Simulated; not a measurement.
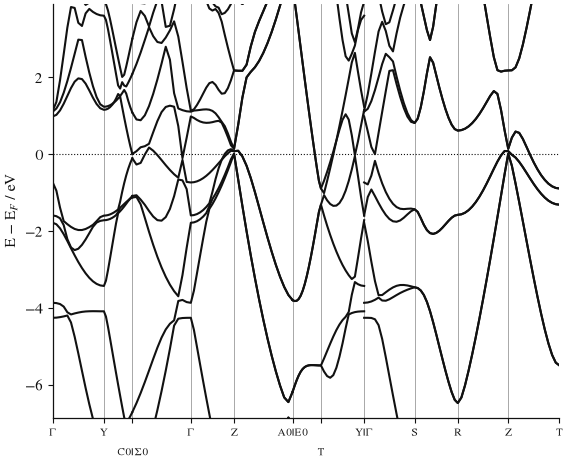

Band structure. Energies are counted from the Fermi level.

> Which of these calculations gave it?
A. Yb, space group P6_3/mmc (No. 194), 4 atoms in the cell, dhcp type; PBE+SOC
B. Ba, space group Im-3m (No. 229), 1 atom in the cell, bcc type; LDA
C. Ga, space group Cmce, 4 atoms in the cell, alpha type; LDA

C. A metal: bands cross the Fermi level along this path.

Method: DFT LDA, scalar-relativistic, plane waves, PAW, no spin polarisation, 12×12×10 k mesh, 420 eV cutoff, Gaussian smearing of 0.05 eV.

Timing: 3 timed runs behind this took 2.6 s to 2.9 min of wall time each, on 4 threads (processor not recorded). The program was a development build.
